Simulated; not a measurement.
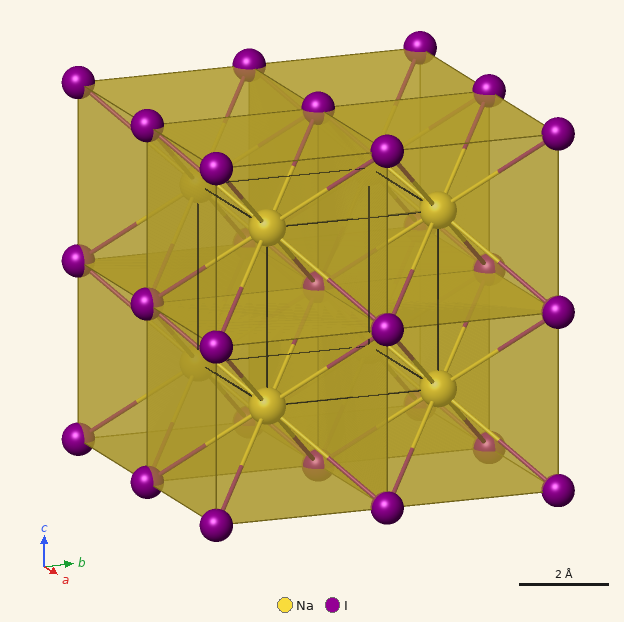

Crystal structure, polyhedral style, seen slightly off an axis. The conventional unit cell is drawn as a box. Some atoms of the next cells are drawn as well.

NaI, caesium chloride (CsCl, B2) type, space group Pm-3m (No. 221), a = 4.156 Å, b = 4.156 Å, c = 4.156 Å, α = 90.00°, β = 90.00°, γ = 90.00°. The structure comes from a structure type filled with these elements by a generator (whether the compound takes this form wasn't checked). The cell was then strained or its atoms displaced on purpose. An electronic-structure calculation with the program was run on it.

This one geometry was computed with an electronic-structure code (DFT, plane waves, PAW) at three levels of theory: HSE06, r2SCAN and PBE. It was relaxed with r2SCAN and then strained.

Question: How does the band gap change with the level of theory?

Answer: PBE: a gap of 2.19 eV, indirect; r2SCAN: a gap of 2.92 eV, indirect; HSE06: a gap of 3.12 eV, indirect.

Question: Collect the results in a table.

Answer:
| level | cutoff (eV) | k-mesh of the run's cell | gap (eV) | pressure (GPa) |
| --- | --- | --- | --- | --- |
| HSE06 | 420 | 4×4×4 | 3.12 | -1.0 |
| r2SCAN | 500 | 6×6×6 | 2.92 | -1.2 |
| PBE | 420 | 6×6×6 | 2.19 | -0.9 |

Gaps are taken on the k-mesh, the band path or extra points of each run.

Wall times with 2 atoms in the input: r2SCAN single point, 4 s; PBE single point, 4.5 s; HSE06 single point, 38 s. They ran on 4 threads (processor not recorded). Launch command: `dft run input.yaml --threads 4 --pin off --max-ram 3686MiB --backend cpu --events-out ev --progress --plain --runs-dir out`. Each time covers all that its run computed. The program was a development build.
